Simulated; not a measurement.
System: Mo, space group Pm-3m (No. 221).

Structure:
```cif
data_structure
_symmetry_space_group_name_H-M 'P 1'
_symmetry_Int_Tables_number 1
_cell_length_a 2.6176
_cell_length_b 2.6176
_cell_length_c 2.6176
_cell_angle_alpha 90.000
_cell_angle_beta 90.000
_cell_angle_gamma 90.000
_cell_volume 17.94
loop_
_atom_site_label
_atom_site_type_symbol
_atom_site_fract_x
_atom_site_fract_y
_atom_site_fract_z
_atom_site_occupancy
Mo1 Mo 0.00000 0.00000 0.00000 1
```

Input of one of the runs behind the figure:
```
crystal:
  lattice:
    - [2.5822374392, 0.0, 0.0]
    - [0.0, 2.5822374392, 0.0]
    - [0.0, 0.0, 2.5822374392]
  atoms:
    - { symbol: Mo, position: [0.0, 0.0, 0.0] }
hamiltonian:
  xc: rpbe
  pseudopotentials:
    kind: paw
    paw:
      Mo: "pseudopotentials/Mo.paw"
basis:
  ecutwfc: 420
  fft_grid_basis: typed
kpoints:
  mp_grid: { grid: [13, 13, 13], shift: [0, 0, 0] }
magnetization:
  spin_polarized: false
scf:
  occupations: { method: fermi_dirac, width: 0.1 }
  lower_state_search: "off"
output:
  stress: true
```

How it was computed, with an electronic-structure code: plane-wave DFT, scalar-relativistic PAW made under PBE with cores redone for the functional, no dispersion; the given relaxed cell is scaled uniformly, energy at zero smearing counts from the unscaled cell, pressure at the given Fermi-Dirac smearing is positive in compression. Level: RPBE, no spin polarisation.

- wave cutoff: 420 eV
- smearing width: 0.1 eV
- k mesh: 13×13×13

V(given) is 17.94 Å³/atom.

What does the calculation give for the energy change per atom and pressure against V/V(given)? The V/V(given) takes the values 0.88, 0.92, 0.96, 1.00, 1.04, 1.08, 1.12.

A third-order Birch–Murnaghan fit gives V0 = 17.82 Å³/atom, B0 = 185 GPa and B′ = 4.3. The energy change per atom is 167 meV at V/V(given) 0.88 and 134 meV at 1.12; the lowest computed point is at V/V(given) 1.00 (0 meV), in a single well. The pressure falls from 29.39 GPa at V/V(given) 0.88 to −16.78 GPa at 1.12, and changes sign near 1.00.

| V/V(given) | energy change per atom (meV) | pressure (GPa) |
| --- | --- | --- |
| 0.88 | 167 | 29.39 |
| 0.92 | 65 | 17.05 |
| 0.96 | 12 | 7.11 |
| 1.00 | 0 | −0.90 |
| 1.04 | 20 | −7.37 |
| 1.08 | 67 | −12.58 |
| 1.12 | 134 | −16.78 |

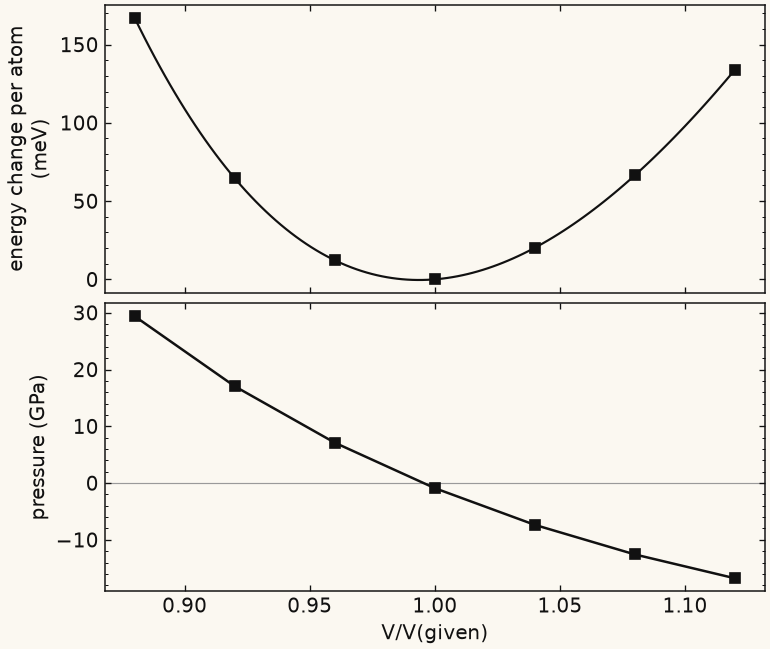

Run times: 7 timed runs behind this (RPBE equation of state) needed 0.68 to 0.97 s of wall time each (median 0.71 s), on 2 threads (processor not recorded). The program was a development build.
